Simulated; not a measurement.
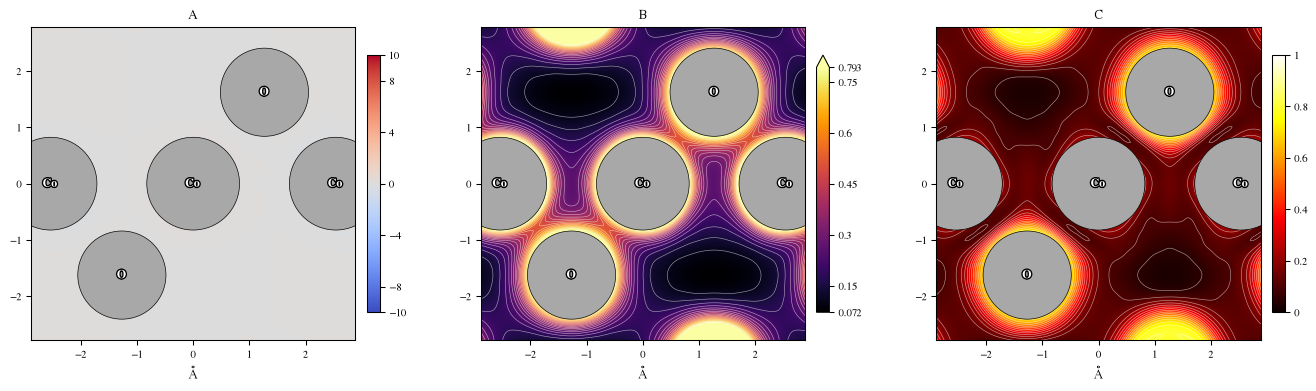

CoO: 3 fields on the (110) plane of the cell of the magnetic structure, with unlabelled colour scales. Grey discs cover the atomic cores.

Space group P6₃/mmc (the run itself found P-3m1); started from the nickel arsenide prototype, which need not be the ambient phase; computed pressure about 6 GPa in this cell; spin-polarised.

These are results of an electronic-structure code, DFT PBEsol, scalar-relativistic, plane waves, PAW, not measurements.

Question: The panels show electron localisation function, spin density and valence pseudo-density in some order. Assign them.

Answer: Panel A: spin density (confined to the magnetic sites and close to zero elsewhere). Panel B: valence pseudo-density. Panel C: electron localisation function. From the grid: Co–O (2.06 Å): ρ at the midpoint is about 0.51 e/Å³; the ELF peaks at about 0.80 in the valence shell of O, 0.6 Å from its nucleus, and is about 0.15 at the midpoint (no localised pair shows between them).

Run time: the PBEsol single point behind this (4 atoms in its input) took 80 s of wall time on one thread of Arm Neoverse V1, with a peak memory of 0.72 GiB. The host was shared with other jobs. The program was a development build.
